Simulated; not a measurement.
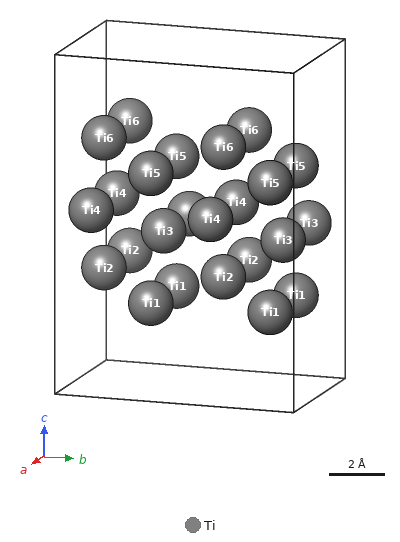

Fig. 1: The structure (spheres-only view of the 2 × 2 repeat of the cell, with the vacuum cut short, seen slightly off an axis; atoms are numbered from 1 in the order of the input).

**Single-point calculation, with input and output: Ti**

Ti (slab, 6 atoms in the cell), computed with DFT, PBEsol, all-electron LAPW, scalar-relativistic, no spin polarisation.

It belongs to a series of runs on one base structure; here: field of 0.2 V/A along the normal, LAPW. Figures and captions count atoms from 1; the log counts them from 0 in places.

## Input file
```yaml
crystal:
  lattice:
    - [2.9012772668, 0.0, 0.0]
    - [0.0, 4.5933578522, 0.0]
    - [0.0, 0.0, 21.8627]
  atoms:
    - { symbol: Ti, position: [0.75, 0.75, 0.3699501108] }
    - { symbol: Ti, position: [0.25, 0.25, 0.4082269824] }
    - { symbol: Ti, position: [0.25, 0.75, 0.4790424738] }
    - { symbol: Ti, position: [0.75, 0.25, 0.5209575266] }
    - { symbol: Ti, position: [0.75, 0.75, 0.5917730176] }
    - { symbol: Ti, position: [0.25, 0.25, 0.6300498888] }
kpoints:
  mp_grid: { grid: [13, 8, 1] }
scf:
  occupations: { method: fermi_dirac, width: 0.1 }
hamiltonian:
  xc: pbesol
  pseudopotentials: { kind: all_electron, lapw: { basis_error: 0.001 } }
output:
  forces: true
  stress: true
  eigenvalues: true
efield:
  axis: 3
  amplitude: 0.2
  dipole_correction: true
```

Hardware: 2 threads of Arm Neoverse V2, 24 GiB of memory available, shared host.

Launch command:
```bash
dft run input.yaml --threads 2 --pin off --max-ram 4096MiB --backend cpu --events-out ev --progress --plain --runs-dir out
```

## Output
```
LAPW: plane waves up to 7.598 Å⁻¹, error target 1.0e-3 eV per atom; small_component_spin mean_spin; Ti in spheres of 1.385 Å, 12 of its electrons in bands, Dirac shells [] (how accurate: hamiltonian.pseudopotentials.lapw.basis_error, Limitations)
Engine: dft, aarch64-unknown-linux-gnu
Pseudopotentials: kind: all_electron
Pseudopotential: Ti, LAPW, valence charge 12, lapw/all_electron/scalar/gaussian/Ti, Koelling and Harmon's equation, gaussian nucleus
Functional definition: PBEsol
  exchange = pbesol_x
  correlation = pbesol_c
Crystal: 6 atoms, lattice volume = 291.356 Å³
Basis set: ecut = 219.9504102275824 eV, 2177 PW (Γ), exchange–correlation at level 2
Bands: 44, of which v1, the nominal top of the filled ones, is band 36 counted from 1 (35 counted from 0)
Symmetry: 4 space group operations
k-points: 35 of 104
Non-local potential: Ti, projectors of the file, none
Initial density: superposition of atomic densities (neutral atoms: chi_scale 0, normalization atom, screened)
Initial wavefunctions: plane waves of lowest kinetic energy (no species holds an atomic orbital)
Functional: x = pbesol(κ = 0.804, μ = 0.12345679012345678), c = pbesol(β = 0.046)
SCF iter   1: F=—  HF=-139248.016465 eV  |F-HF|=—  |Δ(HF+E_count)|=         —  Δρ=4.13e-2  dr2=7.56e1  ethr=1.00e-1  p=0.130 e·Å  D=8.06e-2 V/Å  ΔV_dip=-1.76 eV  dr2_dipole=1.82e-2  V_vac-E_F(+/−)=9.26/7.23 eV  ⟨swp⟩=3.0  Hψ=7973  notcnv=0
efield: sawtooth ramp at fractional position 0.9500 (placed from the atoms, in the widest stretch of the axis that holds none; the zero of the levels goes with the place), width 0.1000; the density the first Hamiltonian is built on has a dipole p = 0.130 e·Å; the dipole correction subtracts the counter field D = 8.06e-2 V/Å, which shifts the + side's vacuum level by -1.76 eV against the − side's; the planar-averaged density in the ramp window peaks in size at 1.7e-6 e/Å³
preconditioner: auto → LDOS  [metal: Δε(μ)=0.022 eV  Ē_g=2.766 eV  σ=0.100 eV  W_gap=0.06  n_scr=36 (ndim 8)  ℏωp=10.7 eV  f_vac=0.555  D(μ)=8.45/eV (n_scr^D=50)  β→1.0]
SCF iter   2: F=—  HF=-139247.947601 eV  |F-HF|=—  |Δ(HF+E_count)|=   6.89e-2  Δρ=5.22e-2  dr2=1.18e2  ethr=1.00e-1  p=0.134 e·Å  D=8.34e-2 V/Å  ΔV_dip=-1.82 eV  dr2_dipole=3.38e-1  V_vac-E_F(+/−)=1.56/-0.40 eV  ⟨swp⟩=3.9  Hψ=5991  notcnv=0
iter 3 solved again at ethr=3.70e-3 eV; its pass at ethr=1.00e-1 eV (dr2=2.66e0 eV) is discarded
SCF iter   3: F=—  HF=-139242.103579 eV  |F-HF|=—  |Δ(HF+E_count)|=    5.84e0  Δρ=1.15e-2  dr2=2.63e0  ethr=3.70e-3  p=0.136 e·Å  D=8.45e-2 V/Å  ΔV_dip=-1.85 eV  dr2_dipole=3.06e-2  V_vac-E_F(+/−)=4.72/2.78 eV  ⟨swp⟩=2.0  Hψ=17869  notcnv=0
automatic band count: the SCF goes on with 52 bands, as 44 were too few: the levels above may hold too much charge
SCF iter   4: F=—  HF=-139241.953748 eV  |F-HF|=—  |Δ(HF+E_count)|=         —  Δρ=3.39e-3  dr2=8.98e-2  ethr=3.66e-3  p=0.137 e·Å  D=8.54e-2 V/Å  ΔV_dip=-1.87 eV  dr2_dipole=1.44e-5  V_vac-E_F(+/−)=5.14/3.21 eV  ⟨swp⟩=2.1  Hψ=5917  notcnv=0
the basis was enlarged: its passes take 1.2 MiB over the memory plan, 2 of 2 planned eigensolver slots
SCF iter   5: F=—  HF=-139241.945276 eV  |F-HF|=—  |Δ(HF+E_count)|=   8.47e-3  Δρ=1.52e-3  dr2=1.38e-2  ethr=1.25e-4  p=0.140 e·Å  D=8.71e-2 V/Å  ΔV_dip=-1.90 eV  dr2_dipole=2.07e-4  V_vac-E_F(+/−)=4.98/3.10 eV  ⟨swp⟩=2.1  Hψ=5599  notcnv=0
SCF iter   6: F=—  HF=-139241.945756 eV  |F-HF|=—  |Δ(HF+E_count)|=   4.80e-4  Δρ=3.61e-4  dr2=1.01e-3  ethr=1.92e-5  p=0.142 e·Å  D=8.84e-2 V/Å  ΔV_dip=-1.93 eV  dr2_dipole=6.57e-5  V_vac-E_F(+/−)=4.87/3.01 eV  ⟨swp⟩=2.8  Hψ=5663  notcnv=0
SCF iter   7: F=—  HF=-139241.945977 eV  |F-HF|=—  |Δ(HF+E_count)|=   2.21e-4  Δρ=1.48e-4  dr2=1.61e-4  ethr=1.40e-6  p=0.143 e·Å  D=8.89e-2 V/Å  ΔV_dip=-1.94 eV  dr2_dipole=1.69e-6  V_vac-E_F(+/−)=4.82/2.98 eV  ⟨swp⟩=3.0  Hψ=6003  notcnv=0
SCF iter   8: F=—  HF=-139241.946037 eV  |F-HF|=—  |Δ(HF+E_count)|=   6.02e-5  Δρ=5.81e-5  dr2=3.15e-5  ethr=2.24e-7  p=0.144 e·Å  D=8.92e-2 V/Å  ΔV_dip=-1.95 eV  dr2_dipole=1.03e-6  V_vac-E_F(+/−)=4.80/2.96 eV  ⟨swp⟩=3.0  Hψ=6222  notcnv=0
SCF iter   9: F=—  HF=-139241.946043 eV  |F-HF|=—  |Δ(HF+E_count)|=   5.81e-6  Δρ=2.03e-5  dr2=6.35e-6  ethr=4.38e-8  p=0.144 e·Å  D=8.93e-2 V/Å  ΔV_dip=-1.95 eV  dr2_dipole=1.31e-8  V_vac-E_F(+/−)=4.79/2.95 eV  ⟨swp⟩=3.0  Hψ=6149  notcnv=0
SCF iter  10: F=—  HF=-139241.946044 eV  |F-HF|=—  |Δ(HF+E_count)|=   1.18e-6  Δρ=7.09e-6  dr2=8.99e-7  ethr=8.82e-9  p=0.144 e·Å  D=8.93e-2 V/Å  ΔV_dip=-1.95 eV  dr2_dipole=6.38e-8  V_vac-E_F(+/−)=4.78/2.95 eV  ⟨swp⟩=3.0  Hψ=6225  notcnv=0
SCF iter  11: F=-139241.946045 eV  HF=-139241.946045 eV  |F-HF|=4.32e-8  |Δ(HF+E_count)|=   1.57e-7  Δρ=3.38e-6  dr2=3.89e-8  ethr=1.25e-9  p=0.144 e·Å  D=8.93e-2 V/Å  ΔV_dip=-1.95 eV  dr2_dipole=9.24e-10  V_vac-E_F(+/−)=4.78/2.95 eV  ⟨swp⟩=3.0  Hψ=6157  notcnv=0
SCF 1 converged in 11 iterations: F = -139241.946045 eV  dr2 = 3.89e-8
```

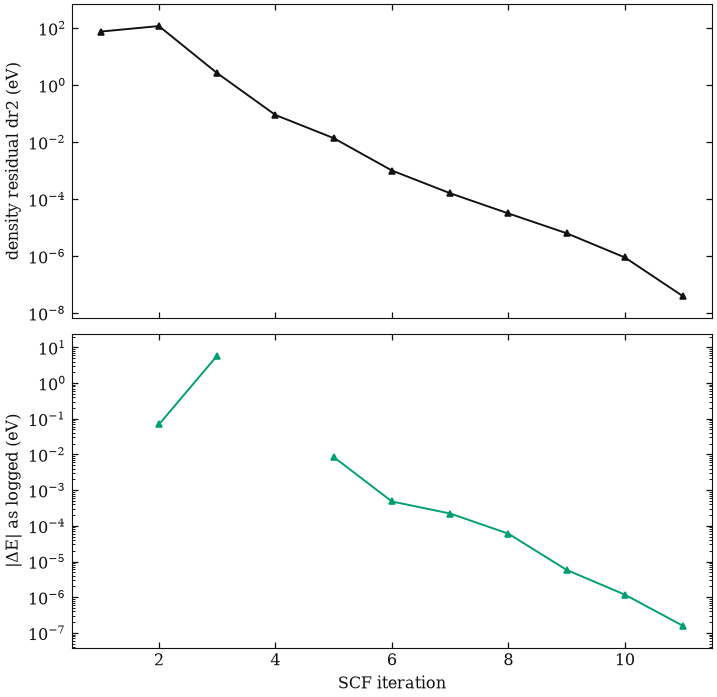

Fig. 2: Convergence of the self-consistent field: density residual dr2 and size of the energy change against the SCF iteration. The residual falls almost steadily, with no more than small rises.

```
SCF converged after 11 iterations
Free energy (F): -139241.946045 eV
Harris-Foulkes:  -139241.946045 eV  (|F-HF|=4.32e-8)
Internal energy: -139241.618415 eV  (E = F + TS)
E sigma→0 (E₀):  -139241.782230 eV
Entropy (-TS):   -0.327629 eV (-54.605 meV/atom)
Fermi energy:    2.465889 eV
Dipole field:    D = 0.089349 V/Å  (p = 0.143864 e·Å, saw-weighted, corrected)
Work function:   not extracted (applied field tilts the vacuum); planar V_es + V_field profile in the machine report
Levels:          The Fermi level and band energies are counted from a zero that moves with the ramp; work functions are not
--- Per-component energies (eV) ---
  E_band       = -1719.086090
  E_kinetic    = 140562.802653
  E_xc         = -6727.829949
  E_efield     = -0.022352  (sawtooth field / dipole correction)
  E_electrostatic = -273076.568768  (all electrons and nuclei)
  E_smearing   = -0.327629  (= −TS)
  E_closure    = 0.000000  (closes the sum)
  E_atoms      = -139202.129985  (free atoms, spherical and without spin; not in F)
  Σ components = -139241.946045   (vs F -139241.946045, Δ=0.00e0)
  Basis errors (estimates in eV, not in F): energy 3.2e-4 per atom: plane waves 2.8e-4 (1.7e-4 summed), levels above the bands 2.9e-13, relativity 9.8e-9, radial functions 3.6e-5, core shells 9.0e-8; eigenvalues (radial functions only) 4.7e-7; not estimated: angular momenta, meshes, grids; target (lapw.basis_error) 1.0e-3; muffin-tin radii Ti 1.385 Å
--- Forces (eV/Å), atoms counted from 1 ---
  atom   1  Ti     0.00000000     0.00000000     0.02176174
  atom   2  Ti     0.00000000     0.00000000    -0.01453303
  atom   3  Ti     0.00000000     0.00000000    -0.01330207
  atom   4  Ti     0.00000000     0.00000000    -0.00168473
  atom   5  Ti     0.00000000     0.00000000    -0.01903146
  atom   6  Ti     0.00000000     0.00000000     0.02686723
  max |Σ_I F_I| component: 7.77e-5 eV/Å
--- Stress (GPa, compression-positive) ---
       -1.627699       0.000000       0.000000
        0.000000      -1.101605       0.000000
        0.000000       0.000000       0.007129
  P = ⅓ Tr σ = -0.9074 GPa (-9.074 kbar)
--- Band table (eV; the first three rows and the last of 35) ---
  k-point 0: bands = ["-54.1962", "-54.1875", "-53.9605", "-53.8969", "-53.8507", "-53.8196", "-30.7949", "-30.7859", "-30.7662", "-30.7234", "-30.5139", "-30.4232", "-30.3204", "-30.3135", "-30.2940", "-30.2050", "-30.1441", "-30.1160", "-30.0929", "-30.0674", "-30.0441", "-30.0223", "-29.9565", "-29.9434", "-3.2796", "-1.9152", "-0.4997", "0.0765", "0.3352", "0.7759", "0.8949", "1.8344", "1.9830", "2.0459", "2.4702", "2.6466", "3.0320", "3.0403", "3.0608", "3.4308", "3.4475", "3.5068", "3.5362", "3.6396", "3.6580", "3.8016", "3.8934", "3.9478", "4.0808", "4.3903", "4.5269", "4.7119"]
  k-point 1: bands = ["-54.1944", "-54.1859", "-53.9572", "-53.8982", "-53.8523", "-53.8237", "-30.8067", "-30.7865", "-30.7521", "-30.6913", "-30.5421", "-30.3794", "-30.3613", "-30.3081", "-30.2897", "-30.1794", "-30.1361", "-30.1168", "-30.1031", "-30.0979", "-30.0435", "-30.0058", "-29.9813", "-29.9483", "-3.1473", "-1.8067", "-0.4900", "0.0355", "0.3561", "0.6763", "1.0442", "1.6918", "1.8539", "2.0374", "2.5861", "2.6556", "3.0375", "3.1185", "3.2002", "3.2140", "3.3714", "3.4243", "3.4823", "3.5550", "3.7113", "3.8178", "3.9024", "3.9674", "4.1926", "4.5168", "4.5248", "4.6244"]
  k-point 2: bands = ["-54.1901", "-54.1818", "-53.9479", "-53.9020", "-53.8559", "-53.8345", "-30.8203", "-30.8068", "-30.6773", "-30.6379", "-30.5721", "-30.4267", "-30.3167", "-30.2939", "-30.2783", "-30.1680", "-30.1543", "-30.1214", "-30.1113", "-30.1111", "-30.0397", "-30.0385", "-29.9987", "-29.9622", "-2.7634", "-1.4941", "-0.4396", "-0.1831", "0.3561", "0.4892", "1.3029", "1.4903", "1.6488", "2.1291", "2.6130", "2.7614", "2.8496", "3.0501", "3.0924", "3.2315", "3.2479", "3.3654", "3.3997", "3.5144", "3.6997", "3.8401", "3.8428", "3.9490", "4.2990", "4.5360", "4.7620", "4.8089"]
  k-point 34: bands = ["-54.1382", "-54.1301", "-53.8652", "-53.8643", "-53.8310", "-53.8293", "-30.7732", "-30.7679", "-30.7401", "-30.7311", "-30.6885", "-30.6862", "-30.5432", "-30.5399", "-30.3221", "-30.3201", "-30.2140", "-30.2127", "-30.1782", "-30.1777", "-30.0889", "-30.0880", "-30.0753", "-30.0749", "-0.0038", "-0.0032", "0.1987", "0.1990", "0.7712", "0.7736", "1.6277", "1.6310", "1.7329", "1.7338", "2.0935", "2.0936", "2.8130", "2.8155", "3.0464", "3.0476", "3.5680", "3.5714", "3.9836", "3.9866", "4.3426", "4.3440", "4.6452", "4.6460", "4.9991", "5.0007", "5.3773", "5.3861"]
```

## Key numbers

| quantity | value |
| --- | --- |
| outcome | converged |
| electrons in bands | 72 |
| free energy | −139241.9460 eV |
| Fermi energy | 2.466 eV |
| largest force (length of the vector) | 0.027 eV/Å |
| wall time | 2.5 min (CPU time 4.9 min) |
| peak memory | 0.82 GiB |
